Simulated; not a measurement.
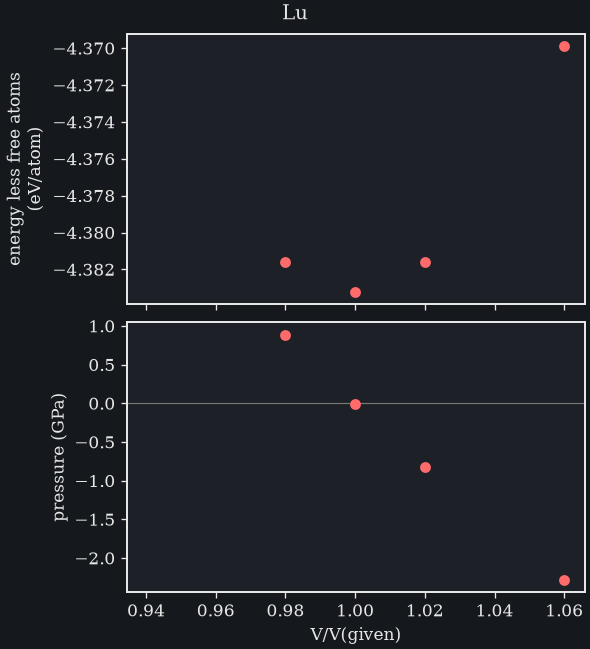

The picture above shows the energy less free atoms and pressure against V/V(given) for Lu, space group Im-3m (No. 229).

The given structure:
```cif
data_structure
_symmetry_space_group_name_H-M 'P 1'
_symmetry_Int_Tables_number 1
_cell_length_a 3.3774
_cell_length_b 3.3774
_cell_length_c 3.3774
_cell_angle_alpha 109.471
_cell_angle_beta 109.471
_cell_angle_gamma 109.471
_cell_volume 29.66
loop_
_atom_site_label
_atom_site_type_symbol
_atom_site_fract_x
_atom_site_fract_y
_atom_site_fract_z
_atom_site_occupancy
Lu1 Lu 0.00000 0.00000 0.00000 1
```

Method: periodic Kohn-Sham DFT of a crystal at fixed atoms, scaled to the stated factor times the given cell; pressure positive in compression, energy less spherical unpolarised free atoms. Level: PBE.

method all-electron LAPW; relativity scalar; k mesh 15×15×15; occupations Fermi–Dirac; smearing width 0.08 eV; basis error target 0.5 (meV/atom); nucleus Gaussian.

V(given) is 29.66 Å³/atom.

The point at V/V(given) 0.941 is left out of the plot. What does the calculation give there?

```tsv
V/V(given)	energy less free atoms (eV/atom)	pressure (GPa)
0.941	-4.3679	2.901
```

Keep in mind: no spin-orbit coupling on heavy atoms.

Time and hardware: 5 timed runs behind this took 5.7 to 8.6 s of wall time each (median 5.8 s), on one thread of AMD EPYC 9R45 (Zen 5). Launch command: `dft run input.yaml --threads 1 --pin off --max-ram 2048MiB --backend cpu --events-out ev --progress --plain --runs-dir out`. The hosts were shared with other jobs. The program was a development build.
